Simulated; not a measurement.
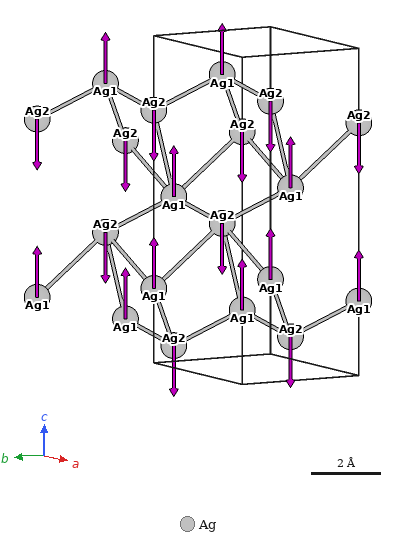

This is a relaxation of a crystal of Ag (built on the grey arsenic (A7)_166 type) (coarse preliminary run). The starting structure is drawn; purple arrows show the displacements (the part carried along by the change of the cell is left out), magnified 5 times.

Style: ball-and-stick. Shown: the conventional cell (3 times the calculation's cell), repeated 1 × 2 × 1 with one cell outlined, from a free direction. Lengths and directions refer to the drawn axes.

Case: grey arsenic (A7) type (R-3m, No. 166).

All numbers below come from DFT r2SCAN, scalar-relativistic, plane waves, PAW. Set-up: plane-wave cutoff 500 eV; k-point mesh 6 × 6 × 6; occupations gaussian; smearing width 0.1 eV; no spin polarisation; cell and atoms relaxed; force threshold 0.04 eV/Å; at most 70 steps.

**Describe the change and its energy.**

The largest moves relative to the cell, 0.31 Å, are those of Ag1 and Ag2. Ag2 goes along −c. The drawn cell changes as follows: a = b 3.562 → 2.938 Å (−17.5 %), c 9.909 → 13.975 Å (+41.0 %); the volume changes by −4.0 %. Among the contacts that change: Ag1–Ag1 3.562 → 2.938 Å, Ag1–Ag2 2.384 → 2.881 Å, Ag1–Ag2 (another image) 2.937 → 2.882 Å. Among the angles between lasting bonds that change: Ag2–Ag1–Ag2 96.7° → 61.3°, Ag2–Ag1–Ag2 93.4° → 118.7°, Ag2–Ag1–Ag2 164.8° → 180.0°. The space group, which depends on the tolerance, stays R-3m (No. 166). After 12 accepted moves (15 points after the start) the energy has fallen by 821 meV per atom. Largest force component: 4.4 eV/Å at the start, 0.0042 eV/Å at the end. Pressure: 23.53 GPa at the start and −0.07 GPa at the end. The line search rejected the trial step at point 9 of the run, counted from 0. The SCF was repeated twice at an unchanged geometry on a basis and grid sized afresh for the cell, which shifted the energy by 21.7 meV per atom at most. The run may lie on a higher electronic state than the lowest, so the end point isn't shown to be the ground-state structure.

Timing: the r2SCAN cell relaxation behind this (2 atoms in its input) took 69 s (wall time) on one thread (processor not recorded). The program was a development build.
